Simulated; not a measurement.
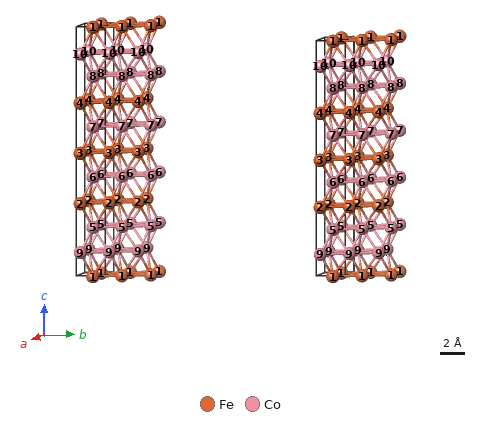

Two geometries of a crystal of Fe2Co3 (a generated structure, set up in P-6m2) (coarse preliminary run), drawn at one scale. One is the start of a relaxation, the other its converged end. Style: ball-and-stick. Shown: the cell of the calculation, repeated 2 × 3 × 1 with one cell outlined, slightly off an axis.

The calculation used an electronic-structure code, DFT PBE, scalar-relativistic, plane waves, PAW. Set-up: plane-wave cutoff 420 eV; k-point mesh 6 × 6 × 1; occupations gaussian; smearing width 0.1 eV; collinear spin; cell and atoms relaxed; force threshold 0.04 eV/Å; at most 70 steps.

Question: Which one is relaxed?

Answer: The left one is the relaxed one. The largest moves relative to the cell, 0.066 Å, are those of Co5 and Co8. Co8 goes along +c. Largest moves by element: Co 0.066 Å, Fe 0.037 Å. Cell: a = b 2.508 → 2.494 Å (−0.6 %), c 19.844 → 21.018 Å (+5.9 %). Volume +4.7 %. Among the contacts that change: Fe1–Co10 2.457 → 2.573 Å, Fe3–Co6 2.457 → 2.561 Å, Co10–Co10 2.508 → 2.494 Å, Fe1–Fe1 2.508 → 2.494 Å. The space group stays P-6m2 (No. 187). Over 5 accepted moves (7 points after the start) the energy falls by 39.6 meV per atom. The largest force component goes from 0.5 to 0.0078 eV/Å. The pressure goes from 9.77 to −0.07 GPa. At 2 points the geometry stayed and the basis and grid were re-selected for the new cell (energy shift of 1.2 meV per atom at most each time). The run took 93 s on 4 threads of Intel(R) Xeon(R) Processor @ 2.70GHz, on a shared host, peak memory 0.72 GiB.

Limits of the set-up: the k-point mesh may be coarse for a cell with partly filled bands.
